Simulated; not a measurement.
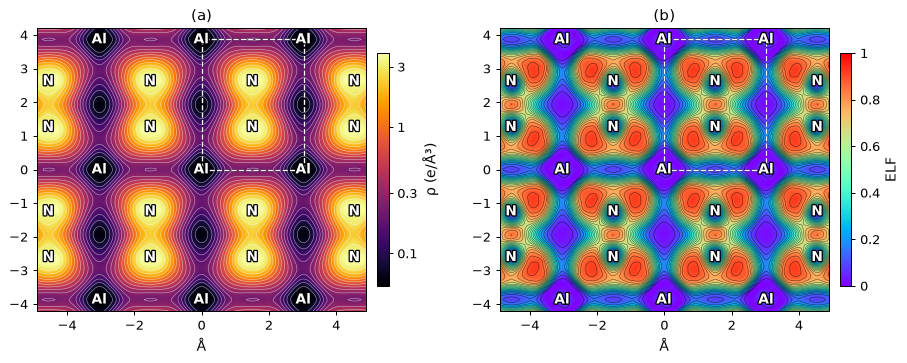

Figure 1: Al₃GaN₄. (a) valence charge density (pseudo); (b) electron localisation function on the (001) plane of the conventional cell.

Space group Immm; started from the Sc3FeC4_71 prototype, which need not be the ambient phase.

All numbers below come from an electronic-structure code, DFT PBE, scalar-relativistic, plane waves, PAW.

Core electrons are frozen (PAW), and the valence fields are smoothed inside the atomic spheres.

> What do the fields say about this system?

Atoms in the plane: Al and N.
N–N (1.36 Å): the density is about 2.4 e/Å³ at the midpoint; the ELF peaks at about 0.85 between the atoms.
Al–N (1.97 Å): ρ is about 0.6 e/Å³ halfway; the ELF peaks at about 0.90 in the valence shell of N, 0.7 Å from its nucleus, and is about 0.90 at the midpoint.
Between the atoms the lowest density in this plane is 0.06 e/Å³.

> Does the calculation make it a metal, or give it a gap?

It has no gap at the Fermi level in this calculation.

Time and hardware: the PBE cell relaxation behind this (8 atoms in its input) took 20 min (wall time) on one thread of Arm Neoverse V2, with a peak memory of 1.4 GiB. The host was shared, and the program was a development build.
